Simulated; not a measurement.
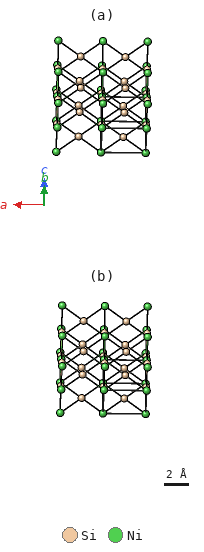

The structure of crystalline Si$_{2}$Ni (a generated structure, set up in P4/mmm) (coarse preliminary run) before (top) and after (bottom) a relaxation, at one scale.

A ball-and-stick model of the cell of the calculation, repeated 2 × 2 × 2 with one cell outlined, seen from a free direction.

Theory: DFT PBE, scalar-relativistic, plane waves, PAW.

Input
```yaml
crystal:
  lattice:
    - [3.82683527, 0.0, 0.0]
    - [0.0, 3.82683527, 0.0]
    - [0.0, 0.0, 3.18764604]
  atoms:
    - { symbol: Si, position: [0.0, 0.5, 0.5] }
    - { symbol: Si, position: [0.5, 0.0, 0.5] }
    - { symbol: Ni, position: [0.0, 0.0, 0.0], spin: 2.0 }
basis:
  ecutwfc: 420
kpoints:
  mp_grid: { grid: [4, 4, 6] }
hamiltonian:
  xc: pbe
scf:
  occupations: { method: gaussian, width: 0.1 }
  lower_state_search: "off"
output:
  forces: true
  stress: true
  eigenvalues: true
  populations: true
magnetization:
  spin_polarized: true
relax:
  adjacent_minimum: "off"
  f_tol: 0.04
  max_steps: 70
  cell: { stress_tol: 0.4 }
```

Run as
```bash
dft run input.yaml --threads 1 --pin off --max-ram 2560MiB --backend cpu --events-out ev --progress --plain --runs-dir out
```

Describe what moved and what it gained.

Answer. The energy falls by 0.215 eV per cell of the calculation in 3 accepted moves (4 points after the start). All forces vanish by symmetry, so only the cell relaxes. Pressure: −11.84 GPa at the start and 0.00 GPa at the end. At 1 point the geometry stayed and the basis and grid were re-selected for the new cell (energy shift of 1.0 meV per cell of the calculation at most each time). The atoms keep their places relative to the cell (all moves are under 0.005 Å). The volume changes by −11.2 %, with a = b 3.827 → 3.657 Å (−4.4 %), c 3.188 → 3.101 Å (−2.7 %). Near-neighbour distances that change, for instance: Si1–Ni3 2.490 → 2.397 Å. The space group stays P4/mmm (No. 123). The program noted that the starting moments weren't kept.

Limits of the set-up: the k-point mesh may be coarse for a cell with partly filled bands.

Timing: the PBE cell relaxation behind this (3 atoms in its input) took 37 s (wall time) on one thread of Intel Xeon at 2.5 GHz (Skylake/Cascade Lake), with a peak memory of 0.36 GiB. The host was shared, and the program was a development build.
